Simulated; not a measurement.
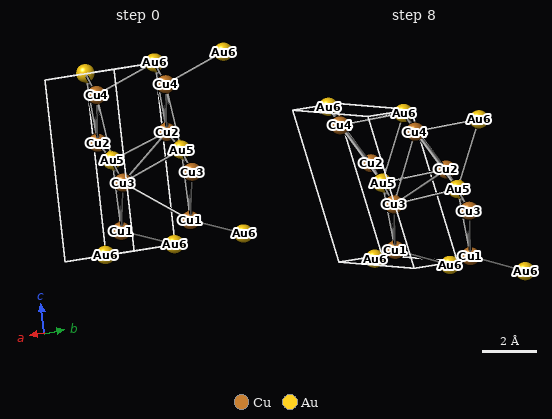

The structure of crystalline Cu2Au (built on the fluorite_225 type) (coarse preliminary run) before (left) and after (right) a relaxation, at one scale.

The picture is a ball-and-stick view of the cell of the calculation, reduced to other axes, repeated 1 × 2 × 1 with one cell outlined, seen from a free direction. Lengths and directions refer to the drawn axes.

Computed with DFT PBE, scalar-relativistic, plane waves, PAW. Set-up: plane-wave cutoff 420 eV; k-point mesh 6 × 6 × 6; occupations gaussian; smearing width 0.1 eV; no spin polarisation; cell and atoms relaxed; force threshold 0.015 eV/Å; at most 120 steps.

**Describe what moved and what it gained.**

The run was cut off at its time limit before the relaxation converged, so the last structure is only a point on the way. The atom that moves furthest relative to the cell is Cu2 (0.51 Å along [−1 2 0]). Largest moves by element: Cu 0.51 Å, Au 0.33 Å. The volume changes by −6.2 %, with a 4.100 → 4.263 Å (+4.0 %), b 4.176 → 4.402 Å (+5.4 %), c 7.182 → 6.214 Å (−13.5 %), α 73.9° → 89.1°, β 73.7° → 70.3°, γ 60.6° → 61.6°. Near-neighbour distances that change, for instance: Au5–Au6 4.079 → 2.749 Å, Cu1–Cu2 4.156 → 2.830 Å, Cu3–Cu4 4.095 → 2.858 Å, Cu1–Cu3 2.998 → 3.579 Å. New near contacts form: Au5–Au6 (4.08 → 2.75 Å). The space group stays P1 (No. 1). After 8 geometry steps the energy has fallen by 108 meV per atom. The largest force component goes from 0.92 to 0.3 eV/Å. Pressure: 3.12 GPa at the start and 0.08 GPa at the end.

Cost: the PBE cell relaxation behind this (6 atoms in its input) was stopped at its time limit after 18 min of wall time on one thread of Arm Neoverse V1, with a peak memory of 0.76 GiB. Launch command: `dft run input.yaml --threads 1 --pin off --max-ram 2560MiB --backend cpu --events-out ev --progress --plain --runs-dir out`. The host was shared, so the time is rough. The program was a development build.
